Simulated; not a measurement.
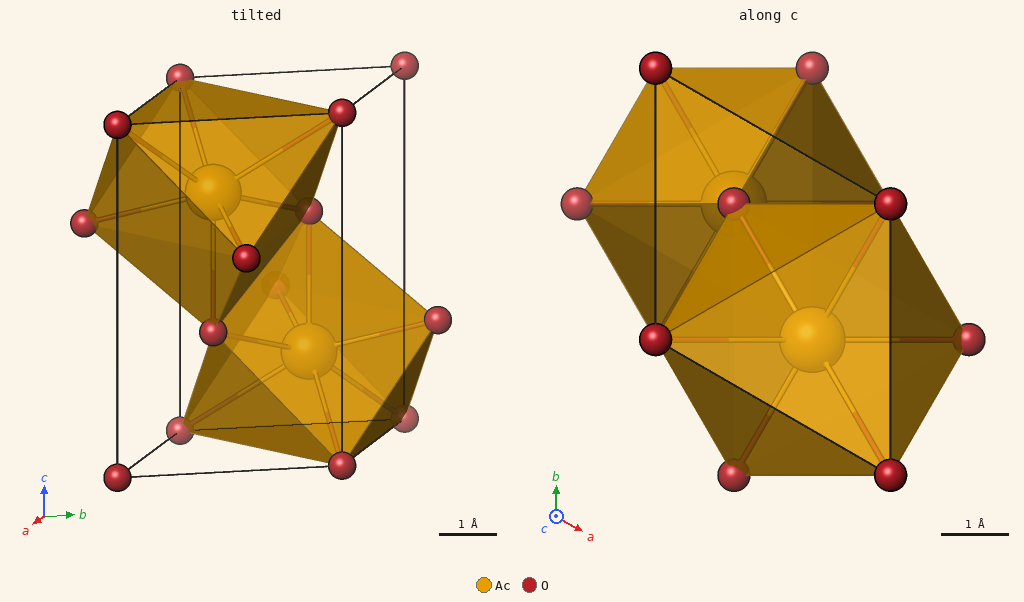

This polyhedral model is shown slightly off an axis and along the c axis. One conventional unit cell is framed, with atoms on its boundary repeated. Some atoms of the next cells are drawn as well.

Ac$_{2}$O$_{3}$, space group P-3m1 (No. 164), a = 4.100 Å, b = 4.100 Å, c = 6.382 Å, α = 90.00°, β = 90.00°, γ = 120.00°. The structure was taken from a structure type known for this compound. Earlier steps of the study, as a rule a relaxation of our own, may have changed the cell and positions, so they can lie some per cent off the listed ones. An electronic-structure calculation with the program was run on it.

This one geometry was computed with an electronic-structure code (DFT, plane waves, PAW) at four levels of theory: PBE with spin-orbit coupling, r2SCAN, LDA and PBEsol.

### Which level gives the highest pressure at this volume, and what does that say about its equilibrium volume?

Highest: PBE with spin-orbit coupling (-0.3 GPa), which points to the largest equilibrium volume. Lowest, with the smallest volume: LDA (-7.0 GPa). Levels within 0.5 GPa of each other can't be told apart.

### How does the band gap change with the level of theory?

LDA: a gap of 3.33 eV on the k-mesh; PBEsol: a gap of 3.36 eV on the k-mesh; PBE with spin-orbit coupling: a gap of 3.41 eV on the k-mesh; r2SCAN: a gap of 4.03 eV on the k-mesh.

### Collect the results in a table.

| level | cutoff (eV) | k-mesh of the run's cell | gap (eV) | pressure (GPa) |
| --- | --- | --- | --- | --- |
| PBE with spin-orbit coupling | 600 | 6×6×4 | 3.41 | -0.3 |
| r2SCAN | 600 | 6×6×4 | 4.03 | -1.2 |
| LDA | 600 | 6×6×4 | 3.33 | -7.0 |
| PBEsol | 600 | 6×6×4 | 3.36 | -4.2 |

Gaps are taken on the k-mesh, the band path or extra points of each run.

Wall-clock times with 5 atoms in the input: LDA single point, 4.2 s; PBEsol single point, 5.3 s; r2SCAN single point, 10 s; PBE single point with spin-orbit coupling, 39 s. They ran on 4 threads of AMD EPYC 7R43 (Zen 3). Launch command: `dft run input.yaml --threads 4 --pin off --max-ram 8192MiB --backend cpu --events-out ev --progress --plain --runs-dir out`. This isn't a like-for-like benchmark. The hosts were shared, and the program was a development build.
